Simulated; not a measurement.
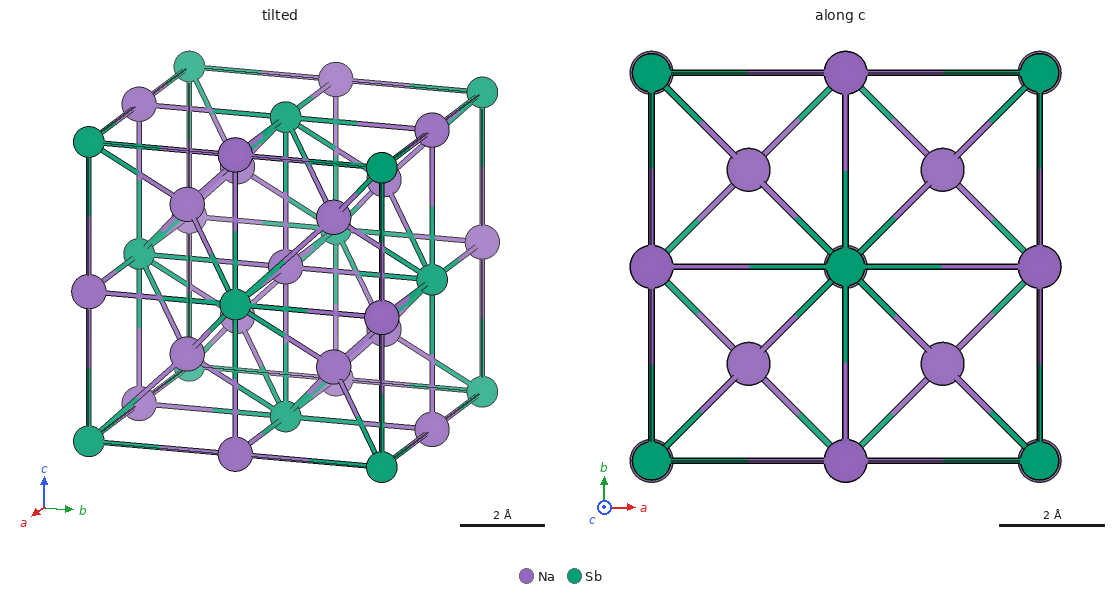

A ball-and-stick rendering, viewed slightly off an axis and along the c axis. The lines enclose the conventional unit cell; boundary atoms appear with their images.

Na3Sb, D0₃ (BiF₃ or Fe₃Al type), space group Fm-3m (No. 225), a = 7.462 Å, b = 7.462 Å, c = 7.462 Å, α = 90.00°, β = 90.00°, γ = 90.00°. Origin of the cell: a structure type filled with these elements by a generator (whether the compound takes this form wasn't checked). Earlier steps of the study, as a rule a relaxation of our own, may have changed the cell and positions, so they can lie some per cent off the listed ones. A calculation with the program used it as input.

This one geometry was computed with an electronic-structure code (DFT, plane waves, PAW) at six levels of theory: r2SCANh, HSE06, LC-wPBE, PBE with spin-orbit coupling, dielectric-dependent PBE0 (fraction 1/eps_inf of PBE) and r2SCAN. It was relaxed beforehand with r2SCAN.

Q: How does the band gap change with the level of theory?

A: PBE with spin-orbit coupling: a gap of 0.32 eV, direct; dielectric-dependent PBE0 (fraction 1/eps_inf of PBE): a gap of 0.92 eV, direct; HSE06: a gap of 1.09 eV, direct; r2SCAN: a gap of 1.14 eV, direct; r2SCANh: a gap of 1.50 eV, direct; LC-wPBE: a gap of 5.19 eV, indirect.

Q: Collect the results in a table.

A:
| level | cutoff (eV) | k-mesh of the run's cell | gap (eV) | pressure (GPa) |
| --- | --- | --- | --- | --- |
| r2SCANh | 500 | 4×4×4 | 1.50 | -0.1 |
| HSE06 | 420 | 4×4×4 | 1.09 | 0.1 |
| LC-wPBE | 420 | 4×4×4 | 5.19 | -0.8 |
| PBE with spin-orbit coupling | 420 | 6×6×6 | 0.32 | 0.7 |
| dielectric-dependent PBE0 (fraction 1/eps_inf of PBE) | 420 | 4×4×4 | 0.92 | 0.5 |
| r2SCAN | 500 | 6×6×6 | 1.14 | 0.0 |

Gaps are taken on the k-mesh, the band path or extra points of each run.

Timing: 6 timed runs behind this (inputs of 4 atoms) took 4.5 to 95 s of wall time each (median 43 s), on 2 threads of Arm Neoverse V1. Among them: r2SCAN single point, 4.5 s; LC-wPBE single point, 31 s; HSE06 single point, 55 s; r2SCANh single point, 68 s. Launch command: `dft run input.yaml --threads 2 --pin off --max-ram 2211MiB --backend cpu --events-out ev --progress --plain --runs-dir out`. The times give a sense of scale, and aren't a controlled comparison. The hosts were shared, so the times are rough. The program was a development build.
